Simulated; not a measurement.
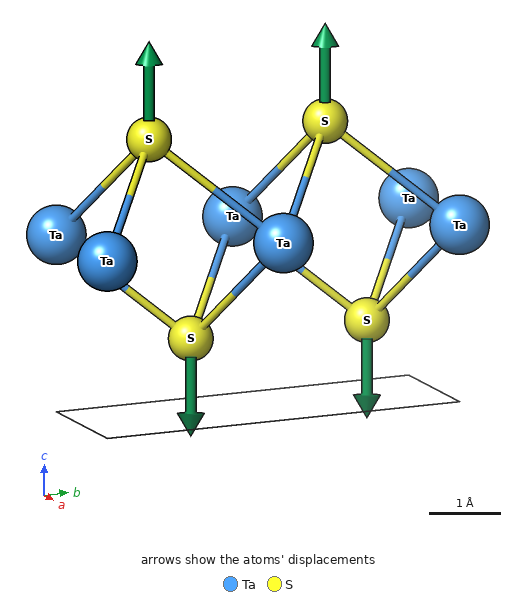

One vibrational mode of a free-standing layer of TaS2 (a generated structure) at the zone centre. Displacements are drawn as green arrows; their common scale and sign are arbitrary. Style: ball-and-stick. Shown: the 1 × 2 repeat of the cell, outlined in the plane, without the vacuum, slightly off an axis.

Theory: DFT PBE, scalar-relativistic, plane waves, PAW. (plane-wave cutoff 420 eV; k-point mesh 18 × 18 × 1; occupations fermi dirac; smearing width 0.15 eV; no spin polarisation)

The frequencies depend somewhat on the k-mesh and the smearing.

> What mode is this, and where does it lie in the spectrum?

This is the A₁g mode at 358 cm⁻¹, optical level 3 of 4, counted from below, Raman-active by symmetry. The Ta atoms stay at rest; all motion is along c of the drawn cell; atoms of one kind move against one another, with no net shift of their sublattice.

Limits of the set-up: the cell has an odd number of electrons but was run without spin polarisation; an odd number of electrons was run without spin polarisation, which fails if the electron would localise.

Timing: the PBE phonon run behind this took 15 min of wall time on one thread of Intel Xeon 6975P-C (Granite Rapids), with a peak memory of 1.9 GiB. The command was `dft run input.yaml --threads 1 --pin off --max-ram 3072MiB --backend cpu --events-out ev --progress --plain --runs-dir out`. The host was shared, and the program was a development build.
